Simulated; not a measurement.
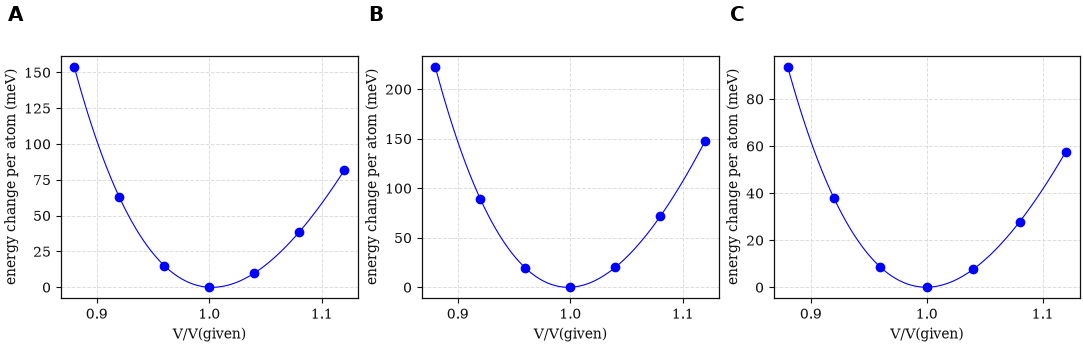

Each panel shows the energy change per atom against V/V(given) for one of these solids: Au, P6_3/mmc (No. 194), 18.0 Å³/atom; Pd, Fd-3m (No. 227), 24.5 Å³/atom; Ru, Im-3m (No. 229), 14.3 Å³/atom.

Method: plane-wave DFT, scalar-relativistic PAW made under PBE with cores redone for the functional, no dispersion; the given relaxed cell is scaled uniformly, energy at zero smearing counts from the unscaled cell, pressure at the given Fermi-Dirac smearing is positive in compression. Level: PBE, no spin polarisation.

Which panel belongs to which solid?

A is Au (energy change per atom from 0 meV to 154 meV, V0 18.03 Å³/atom, B0 136 GPa); B is Ru (energy change per atom from 0 meV to 223 meV, V0 14.23 Å³/atom, B0 280 GPa); C is Pd (energy change per atom from 0.00 meV to 93.66 meV, V0 24.51 Å³/atom, B0 65.7 GPa).

Cost: 21 timed runs behind this (PBE equation of state) needed 1.6 to 6.7 s of wall time each (median 4.1 s), on one thread of Intel Xeon Platinum 8259CL (Skylake/Cascade Lake). The hosts were shared with other jobs. The program was a development build.
